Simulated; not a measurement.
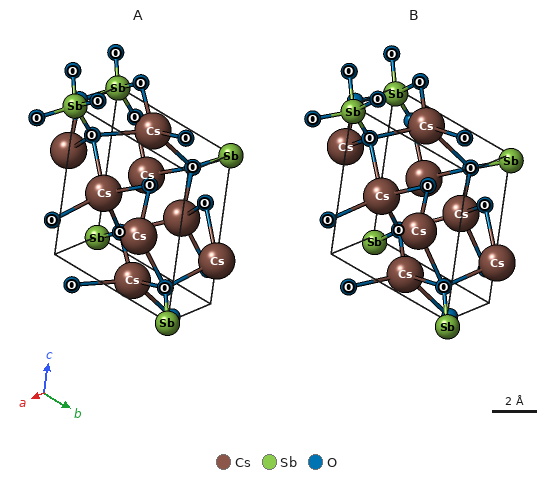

Two geometries of crystalline Cs3SbO4 (built on the Li3SbS4-121 type type), drawn at one scale. One is the start of a relaxation, the other its converged end. Style: ball-and-stick. Shown: the cell of the calculation, reduced to other axes, slightly off an axis. Lengths and directions refer to the drawn axes.

All numbers below come from an electronic-structure code, DFT, PBEsol, plane waves, PAW. Settings: plane-wave cutoff 420 eV; k-point mesh 4 × 4 × 4; occupations fermi dirac; smearing width 0.05 eV; no spin polarisation; cell and atoms relaxed; force threshold 0.01 eV/Å; at most 120 steps.

Question: Which of the two is the end point?

Answer: Structure A is the relaxed one. Case: shaken. The atom that moves furthest relative to the cell is a Cs atom (0.40 Å roughly along [1 2 0]). Largest moves by element: Cs 0.40 Å, Sb 0.24 Å, O 0.15 Å. Cell: a 6.080 → 6.165 Å (+1.4 %), b 6.254 → 6.173 Å (−1.3 %), c 7.137 → 7.191 Å (+0.8 %), α 114.2° → 115.3°, β 115.0° → 115.3°, γ 90.2° → 90.0°. Volume −0.6 %. Near-neighbour distances that change, for instance: Cs–O 3.378 → 3.001 Å, Cs–O 2.712 → 3.019 Å, Cs–O 3.225 → 3.015 Å, O–Sb 2.089 → 1.900 Å. Bond angles that change, for instance: O–Cs–O 111.4° → 97.5°, Cs–O–Sb 109.6° → 123.3°, O–Cs–O 115.7° → 103.9°. Within 0.06 Å the space group is P1 at the start and I-42m at the end; at a tighter tolerance it can be lower. Over 5 accepted moves (7 points after the start) the energy falls by 1.113 eV per cell of the calculation. Largest force component: 5.1 eV/Å at the start, 0.0011 eV/Å at the end. The pressure goes from 0.51 to 0.00 GPa. The SCF was repeated twice at an unchanged geometry on a basis and grid sized afresh for the cell, which shifted the energy by 0.6 meV per cell of the calculation at most. The run took 3.8 min on 4 threads of Intel(R) Xeon(R) Processor @ 2.50GHz (Skylake/Cascade Lake), with other jobs on the host, peak memory 0.73 GiB.
